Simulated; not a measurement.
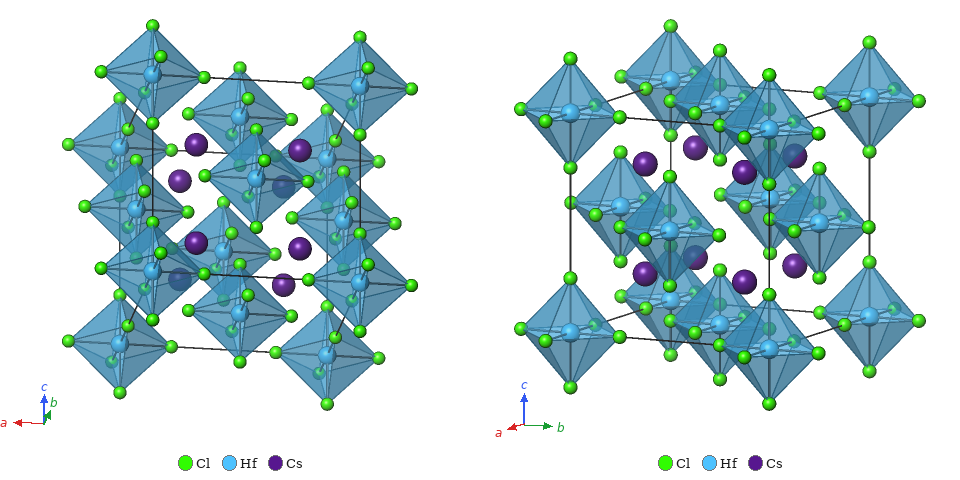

Polyhedra are drawn about Hf (bonds: Cl–Hf below 2.7 Å); other atoms are plain spheres. Two views of the same piece.

System Cs₂HfCl₆ (space group Fm-3m, No. 225); source of the atomic positions: the geometry relaxed (final pressure about 5 GPa) with DFT, PAW plane waves, pbe; the starting structure was generated, so it need not be a known form of this composition.

**What figure surrounds each Hf atom, and how are these polyhedra linked?**

Hf: HfCl6 octahedron. The octahedra are isolated from each other. Their corner atoms also have Cs as close neighbours (those links are not drawn).

Timing: the run behind this (9 atoms in its input) needed 55 s (wall time) on 2 threads of Arm Neoverse V2. The host was shared, so the time is rough. The program was a development build.
